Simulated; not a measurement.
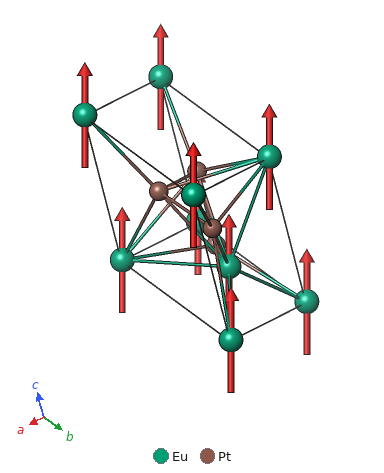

We look at a ball-and-stick model of the crystal slightly off an axis. The box is the cell (the run's own, in a reduced setting); atoms on or close to its faces, edges and corners are drawn wherever they repeat. Arrows are the site magnetic moments above 0.25 μB; longer means larger, and red and blue are up and down (without spin-orbit coupling the axis itself is arbitrary).

This is the lowest state found for EuPt$_{2}$. Level of theory and settings: DFT, PAW plane waves, PBE+U, plane-wave cutoff 420 eV, k-points about 0.37 Å⁻¹ apart, Fermi-Dirac smearing of 0.02 eV, U_eff = 5.87 eV on Eu f, collinear spins.

Question: Characterise the magnetic order.

Answer: Ferromagnetic (within this cell). Site moments: 2 Eu +6.9 μB. The net spin moment of the whole cell is 14.4 μB, including what lies between the atoms and on sites without an arrow.

The model is a known structure type with the cell strained and the atoms shaken on purpose; its atoms and cell weren't optimised. The program was used for an electronic-structure calculation on it.

At this level of theory the cell isn't at rest (compressed, at 23 GPa and force components up to 1.2 eV/Å), so its distances can differ from those at equilibrium, the more so the softer the solid, and its magnetic state may change on relaxation.

The run behind this (6 atoms in its input) needed 2.6 min of wall time on one thread (processor not recorded). The program was a development build.
